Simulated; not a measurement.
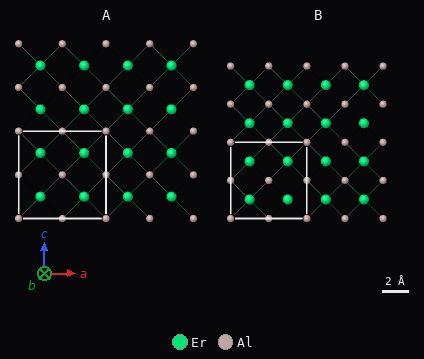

Two geometries of crystalline ErAl (a generated structure, set up in F-43m) (coarse preliminary run), drawn at one scale. One is the start of a relaxation, the other its converged end. A ball-and-stick model of the conventional cell (4 times the calculation's cell), repeated 2 × 1 × 2 with one cell outlined, seen along the b axis. Lengths and directions refer to the drawn axes.

These are results of an electronic-structure code, DFT PBE, scalar-relativistic, plane waves, PAW; 4f electrons in the core of a trivalent norm-conserving potential, not measurements. (plane-wave cutoff 770 eV; k-point mesh 6 × 6 × 6; occupations gaussian; smearing width 0.1 eV; no spin polarisation; cell and atoms relaxed; force threshold 0.04 eV/Å; at most 70 steps)

Q: Which of the two is the end point?

A: Structure A is the relaxed one. The energy falls by 626 meV per atom in 5 accepted moves (7 points after the start). All forces vanish by symmetry, so only the cell relaxes. The pressure goes from 21.00 to 0.07 GPa. The SCF was repeated twice at an unchanged geometry on a basis and grid sized afresh for the cell, which shifted the energy by 13.4 meV per atom at most. No atom moves by more than 0.005 Å relative to the cell. The volume changes by +50.7 %, with a = b = c 5.865 → 6.724 Å (+14.6 %). Near-neighbour distances that change, for instance: Al–Er 2.540 → 2.912 Å. The space group stays F-43m (No. 216).

The PBE cell relaxation behind this (2 atoms in its input) took 48 s (wall time) on one thread of Intel Xeon at 2.5 GHz (Skylake/Cascade Lake), with a peak memory of 0.37 GiB. Command: `dft run input.yaml --threads 1 --pin off --max-ram 2560MiB --backend cpu --events-out ev --progress --plain --runs-dir out`. The host was shared with other jobs. The program was a development build.
